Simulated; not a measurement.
## A series of single points on Cr

System: Cr (Fddd, 2 atoms in the cell).
Method: DFT, LDA (PW92), plane waves (420 eV) with PAW, scalar-relativistic, spin-polarised.

The 6 runs differ only in the geometry, by an even scaling of the cell at fixed fractional positions.

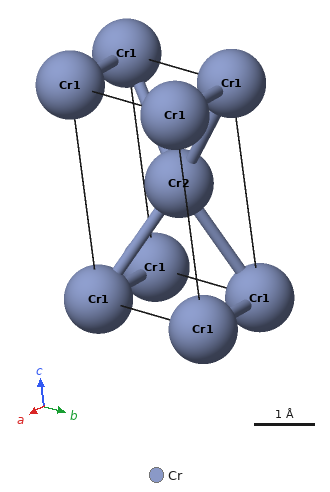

Figure 1. The structure of run 4 (ball-and-stick view of the reduced cell, seen slightly off an axis; atoms are numbered from 1 in the order of the input).

**Input of run 4**
```yaml
crystal:
  lattice:
    - [-1.7223839268, 1.7223134752, 1.1817216623]
    - [1.7223134752, -1.7223839268, 1.1817216623]
    - [2.8170173754, 2.8170173754, -1.1818506945]
  atoms:
    - { symbol: Cr, position: [0.9999881537, 1.18463e-05, 1.0], spin: 1.5 }
    - { symbol: Cr, position: [0.7500118463, 0.2499881537, 0.5], spin: -1.5 }
hamiltonian:
  xc: lda
  pseudopotentials:
    kind: paw
    paw:
      Cr: "pseudopotentials/Cr.paw"
basis:
  ecutwfc: 420
  fft_grid_basis: typed
kpoints:
  mp_grid: { grid: [17, 17, 9], shift: [0, 0, 0] }
magnetization:
  spin_polarized: true
scf:
  occupations: { method: fermi_dirac, width: 0.05 }
  lower_state_search: "off"
output:
  stress: true
```

Run 5 differs from it as follows:
```diff
-    - [-1.7223839268, 1.7223134752, 1.1817216623]
-    - [1.7223134752, -1.7223839268, 1.1817216623]
-    - [2.8170173754, 2.8170173754, -1.1818506945]
+    - [-1.7441885697, 1.7441172262, 1.1966817525]
+    - [1.7441172262, -1.7441885697, 1.1966817525]
+    - [2.8526796091, 2.8526796091, -1.1968124182]
```

**Results, with one run withheld**

```csv
run,volume per atom (Å³),"free energy per atom, from the lowest run given (meV)",pressure (GPa)
1,9.703,159.77,47.11
2,10.144,57.20,28.07
3,10.585,1.99,12.58
4,11.467,0.00,−10.29
5,11.908,?,?
6,12.349,101.22,−25.43
```

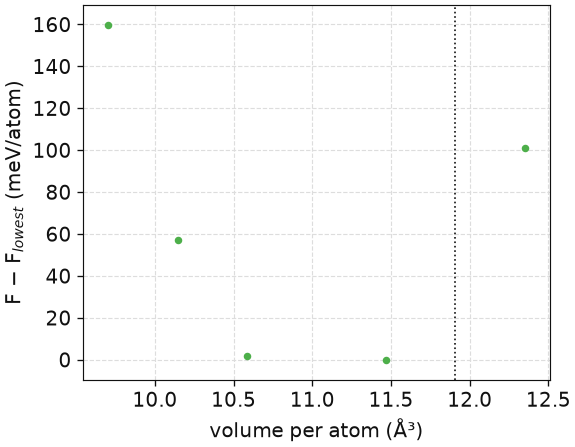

Figure 2. Free energy per atom of the runs given; the dotted line marks run 5.

Estimate the energy of run 5 from the others.

A cubic polynomial in V^(−2/3) (the Birch–Murnaghan form), fitted to the 5 runs given, misses them by at most 0.02 meV per atom. With x = V^(−2/3) − 0.20489 Å⁻², it reads F = −9.7512 + 3256.4 x + 5.4023e+05 x² + 1.6051e+05 x³ (meV per atom). At run 5 it gives 40.19 meV per atom, and the run itself gives 40.23. The slope of the fit gives a pressure −dF/dV of −18.64 GPa there, and the run prints −18.65 GPa. The fit has its minimum at 11.025 Å³ per atom, where V d²F/dV² gives 284 GPa. Cell shape and fractional positions are held, so this is the stiffness under even scaling; the relaxed bulk modulus wasn't computed.

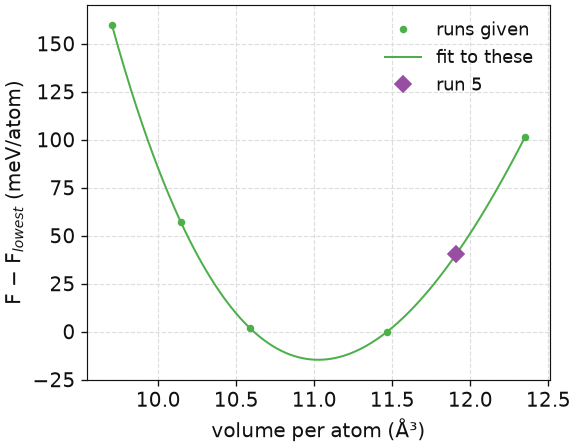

Figure 3. The fit and the withheld run.

**Output, shortened to warnings, some set-up lines, iterations and results (run 5)**
```
Warning: [file] the record states the generating functional pbe (its physics header spells it `PBE`), which answers neither for hamiltonian.xc's functional nor for the lda family's — results may be inconsistent (PPs are generated against a specific XC)
WARN: the starting moments were not kept: the SCF closed with an absolute magnetisation of 8.6e-6 μB, where they sum to 3 μB in size (2 sites). That is at most 0.1 of that sum. Measured as dr2_m measures the in/out step, that magnetisation stands 3.4e-11 eV from none, at or under the dr2_threshold of 1.0e-7 eV: it is no larger than a step whose dr2_m would equal this threshold. The system may …
Basis set: ecut = 420 eV, 455 PW (Γ)
Symmetry: 2 space group operations
k-points: 693 of 2601 (time reversal used)
Initial density: superposition of atomic densities (chi_scale 0.1, normalization cell)
[...]
SCF iter   1: F=—  HF=-6648.713101 eV  |F-HF|=—  |Δ(HF+E_count)|=         —  Δρ=1.52e-1 (↑1.52e-1 ↓1.52e-1)  dr2=1.16e1  dr2_m=1.79e0  M=0.000 μB ∫|m|=1.292 μB  β_m=0.30  …
SCF iter   2: F=—  HF=-6646.364031 eV  |F-HF|=—  |Δ(HF+E_count)|=    2.35e0  Δρ=8.78e-2 (↑8.78e-2 ↓8.78e-2)  dr2=3.27e0  dr2_m=8.20e-1  M=-0.000 μB ∫|m|=1.307 μB  β_m=0.30  …
SCF iter   3: F=—  HF=-6645.542123 eV  |F-HF|=—  |Δ(HF+E_count)|=   8.22e-1  Δρ=4.11e-2 (↑4.11e-2 ↓4.11e-2)  dr2=7.82e-2  dr2_m=3.08e-1  M=-0.000 μB ∫|m|=1.385 μB  β_m=0.30  …
SCF iter   4: F=—  HF=-6645.518391 eV  |F-HF|=—  |Δ(HF+E_count)|=   2.37e-2  Δρ=3.62e-2 (↑3.62e-2 ↓3.62e-2)  dr2=5.03e-2  dr2_m=2.71e-1  M=0.000 μB ∫|m|=1.207 μB  β_m=0.30  …
SCF iter   5: F=—  HF=-6645.530139 eV  |F-HF|=—  |Δ(HF+E_count)|=   1.17e-2  Δρ=2.88e-2 (↑2.88e-2 ↓2.85e-2)  dr2=1.50e-3  dr2_m=1.79e-1  M=-0.000 μB ∫|m|=1.122 μB  β_m=0.30  …
[... 12 lines ...]
SCF iter  18: F=-6645.631803 eV  HF=-6645.631803 eV  |F-HF|=6.81e-9  |Δ(HF+E_count)|=   1.35e-5  Δρ=1.42e-5 (↑1.42e-5 ↓1.42e-5)  dr2=3.50e-8  dr2_m=2.79e-8  M=-0.000 μB …
SCF iter  19: F=-6645.631803 eV  HF=-6645.631803 eV  |F-HF|=4.20e-9  |Δ(HF+E_count)|=   1.30e-8  Δρ=5.15e-6 (↑5.15e-6 ↓4.88e-6)  dr2=6.45e-9  dr2_m=2.60e-9  M=-0.000 μB …
SCF iter  20: F=-6645.631803 eV  HF=-6645.631803 eV  |F-HF|=2.64e-11  |Δ(HF+E_count)|=  7.00e-11  Δρ=9.24e-7 (↑9.24e-7 ↓7.76e-7)  dr2=1.27e-10  dr2_m=1.21e-10  M=-0.000 μB …
SCF iter  21: F=-6645.631803 eV  HF=-6645.631803 eV  |F-HF|=5.46e-12  |Δ(HF+E_count)|=  1.36e-10  Δρ=2.04e-7 (↑1.43e-7 ↓2.04e-7)  dr2=9.50e-12  dr2_m=5.73e-12  M=-0.000 μB …
SCF 1 converged in 21 iterations: F = -6645.631803 eV  dr2 = 9.50e-12
SCF converged after 21 iterations
Magnetization: -0.0000 μB (14.0000 up, 14.0000 down)
Absolute magnetization: 0.0000 μB (∫|ρ↑−ρ↓|, with the PAW one-centre terms)
Spin contamination: 0.0000 ħ² per cell (⟨S²⟩ above its minimum at these occupations)
Per-site moments (μB) at R_I (Å): [(-3.866098537558198e-6, 0.9872624466897516), (3.8485065845887834e-6, 0.9872624466897516)]
Free energy (F): -6645.631803 eV
Harris-Foulkes:  -6645.631803 eV  (|F-HF|=5.46e-12)
Internal energy: -6645.617557 eV  (E = F + TS)
E sigma→0 (E₀):  -6645.624680 eV
Entropy (-TS):   -0.014246 eV (-7.123 meV/atom)
Fermi energy:    18.241669 eV
--- Per-component energies (eV) ---
  E_band       = -309.243095
  E_kinetic    = 686.793230
  E_local      = -2431.484206  (includes V_loc(G=0)·N_el)
  E_nonlocal   = 166.836125
  E_hartree    = 1052.748457
  E_xc         = -277.811801
  E_vxc        = -356.351064  (∫ρ·V_xc dr)
  E_paw        = -2281.850228  (= ΣΔE_a)
  E_vpaw       = -480.534867  (= ΣTr[D̂ρ^β])
  E_aug_tail   = 0.000744  (compensation charges beyond the density's cutoff)
  E_ewald      = -3561.580129
  E_core_change = 0.730249  (= ΣΔE_core)
  E_smearing   = -0.014246  (= −TS)
  E_closure    = 0.000000  (closes the sum)
  Σ components = -6645.631803   (vs F -6645.631803, Δ=0.00e0)
--- Stress (GPa, compression-positive) ---
      -18.768871      -0.412712       0.001902
       -0.412712     -18.768871       0.001902
        0.001902       0.001902     -18.400508
  P = ⅓ Tr σ = -18.6461 GPa (-186.461 kbar)
```

Warnings of the run: the PAW datasets were made with another functional; starting moments were lost or changed.

Timing: 6 timed runs behind this (inputs of 2 atoms) took 62 s to 1.8 min of wall time each (median 74 s), on 2 threads of Arm Neoverse V1. The hosts were shared with other jobs. The program was a development build.
